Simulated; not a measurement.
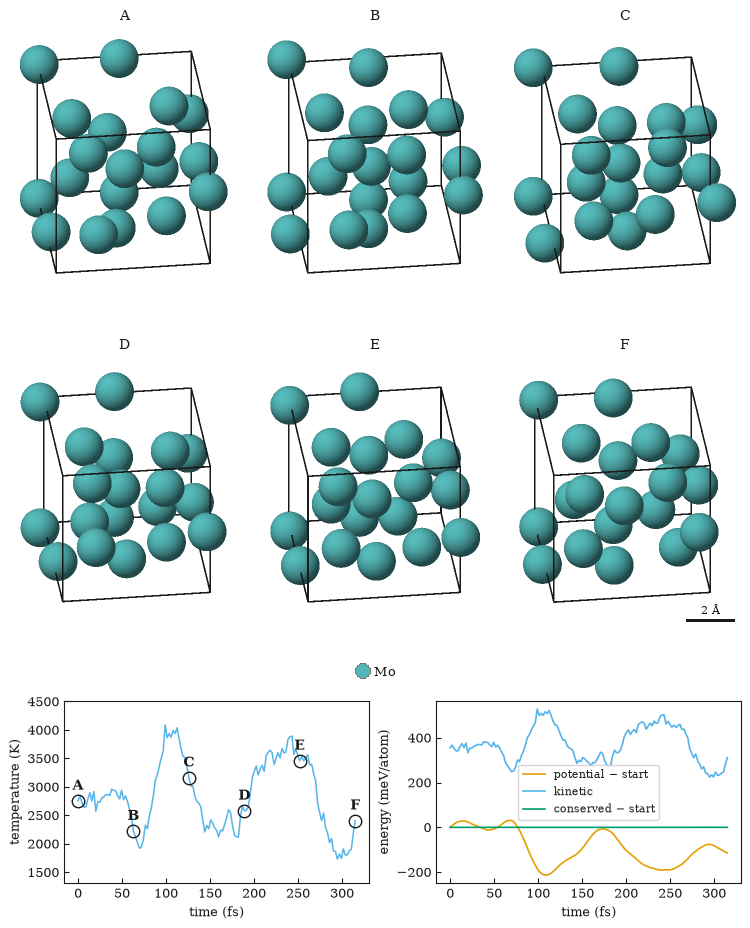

Molecular dynamics of a 16-atom cell of Mo, 315 fs long. It starts from the last geometry of an earlier run, with fresh velocities. Frames (A at 0 fs, B at 63 fs, C at 126 fs, D at 189 fs, E at 252 fs, F at 315 fs) and the history of the run. The picture is a spheres-only view of the simulation cell, seen from a free direction.

The calculation used DFT LDA, scalar-relativistic, plane waves, PAW. Settings: plane-wave cutoff 420 eV; k-point mesh 2 × 2 × 2; Fermi-Dirac smearing 0.36 eV; low-accuracy preset; volume 1.1 times that of the reference crystal; Langevin thermostat and barostat (NPT); set temperature 2940 K; time step 2.25 fs; friction 0.005 per fs; target pressure 1 GPa.

**What do the frames and curves show?**

In the second half of the run the atoms are, in the root-mean-square, this far from where they began (common drift taken out): Mo 0.54 Å. Against the typical shortest distance between atoms in the first frame, about 2.5 Å these are large excursions, but over 315 fs one can't yet tell strong vibration from the start of diffusion. The mean temperature in the second half is 2822 K (standard deviation 679 K). The pressure hasn't settled at its target of 1.0 GPa. The potential energy in the second half lies on average 111 meV per atom below the first frame. The mean pressure there is 2.6 GPa. The volume ends −3.5 % from the start.

Limits of the set-up: the k-point mesh is coarse for a cell with partly filled bands; the program's low-accuracy preset was used.

The run took 17 min on 2 threads of Arm Neoverse V1, with other jobs on the host, peak memory 0.98 GiB.
